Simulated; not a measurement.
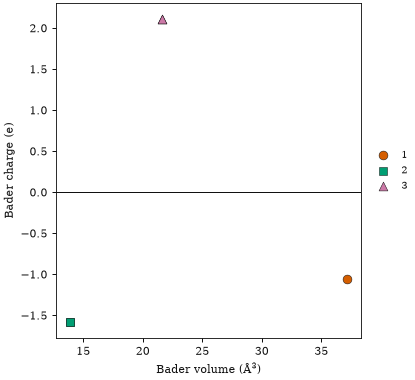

Bader charges of the atoms (positive: electrons lost), against the volumes of their basins.

Calculation on Th₂SbN₂, space group I4/mmm (No. 139), 5 atoms in the cell, a structure borrowed from another compound.

Method: DFT with LDA, PAW plane waves, no spin polarisation, 9×9×9 k mesh, 420 eV cutoff, Fermi-Dirac smearing of 0.1 eV.

Q: Which number is which element?

A: 1 is Sb; 2 is N; 3 is Th. The Bader charges are Th +2.11 e, Sb −1.05 e and N −1.59 e.

The structure was built from a prototype or by substitution, so it need not be a known phase. The atoms aren't at rest in this cell (largest force 2.4 eV/Å), so the relaxed material can differ. The cell is at −8 GPa in this functional. Spin-orbit coupling is left out, which matters for Th.

Cost: the run behind this (5 atoms in its input) took 58 s of wall time on one thread (processor not recorded). The program was a development build.
